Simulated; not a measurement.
System: wurtzite CdTe, space group P6_3mc, 4 atoms in the cell, relaxed with r2SCAN; a = 4.634 Å, c = 7.596 Å (hexagonal axes). Starting point: PBE, built-in PAW set, no spin polarisation, no spin-orbit coupling, 6×6×2 k mesh, 420 eV cutoff, fixed occupations. Many-body step: G0W0 with empty bands 229, screening cutoff 80 eV and frequency treatment contour deformation.

In PBE the smallest gap over these k points is 0.70 eV, with direct gaps of 0.70 eV at Γ, 2.38 eV at A and 3.21 eV at M.

Q: What does G0W0 give?

A: Over the k points that were corrected, the smallest gap goes from 0.70 eV in PBE (direct at Γ) to 1.31 eV in G0W0 (direct at Γ), a change of +0.61 eV (+88 %). Counted from the valence top, the lowest empty level moves by +0.61 eV at Γ, +0.61 eV at A and +0.48 eV at M; over the 10 points that were corrected the shifts run from +0.48 to +0.66 eV: a spread of 0.18 eV on a mean of 0.58 eV, so one scissor shift describes this level only roughly. The top filled level also moves against the valence top, by −0.12 eV at L. The quasiparticle weight (renormalisation factor) lies between 0.72 and 0.76 for the top filled and first empty levels.

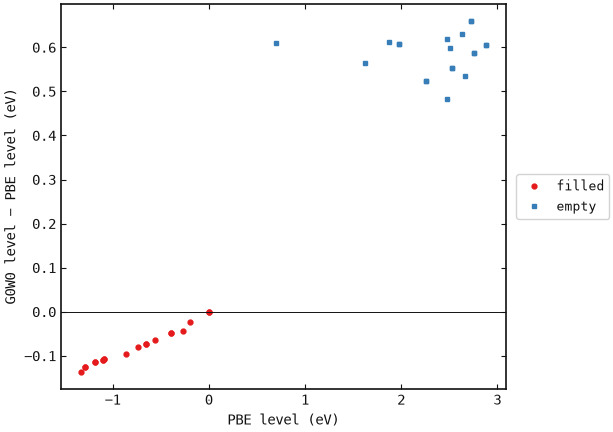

Change of each level from PBE to G0W0 against its PBE energy, both sets counted from their own valence top.

| k point | PBE direct gap (eV) | G0W0 direct gap (eV) |
| --- | --- | --- |
| Γ | 0.70 | 1.31 |
| A | 2.38 | 3.03 |
| M | 3.21 | 3.77 |

The filled d shell of Cd makes such GW gaps lie low. The GW screening of so narrow a gap isn't settled on this k mesh. Spin-orbit coupling is left out, which matters for Te. The k mesh is thin for GW. The usual form of CdTe is zincblende. Bands, cutoffs and mesh are finite, so these values aren't at the basis limit.

Run time: the run behind this (4 atoms in its input) took 3.3 min of wall time on 2 threads (processor not recorded). Command: `dft run input.yaml --threads 2 --pin off --max-ram 3686MiB --backend cpu --events-out ev --progress --plain --runs-dir out`. The program was a development build.
